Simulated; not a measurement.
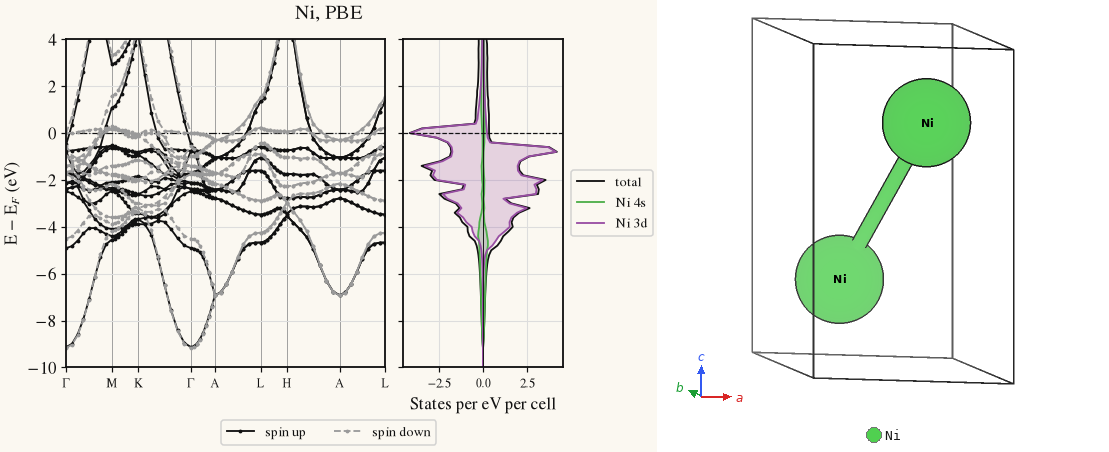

Band structure and density of states of Ni, space group P6_3/mmc, 2 atoms in the cell, beside the structure. Computed with an electronic-structure code: DFT, PBE, PAW with the program's default frozen-core files, scalar-relativistic, spin-polarised, 15×15×8 k mesh, 420 eV cutoff, Fermi-Dirac smearing of 0.05 eV. Energies are counted from the Fermi level. The path runs straight from each named point to the next. The partial curves are projected on Löwdin-orthogonalised atomic shells; they sum to less than the total at higher energies, where shells without a projector contribute. Spin-down states are drawn negative.

A metal: 2 spin-up and 5 spin-down bands cross the Fermi level along this path. The density of states at the Fermi level is about 3.8 per eV and cell (mean within 0.25 eV), or 1.9 per atom. By projected weight, the states within 0.3 eV of the Fermi level are Ni 3d almost alone. At the Fermi level spin up gives about 0.35 and spin down about 3.4 states per eV, a polarisation (up − down)/(up + down) of about −0.8.

Cost: the run behind this (2 atoms in its input) took 25 s of wall time on one thread (processor not recorded). The program was a development build.
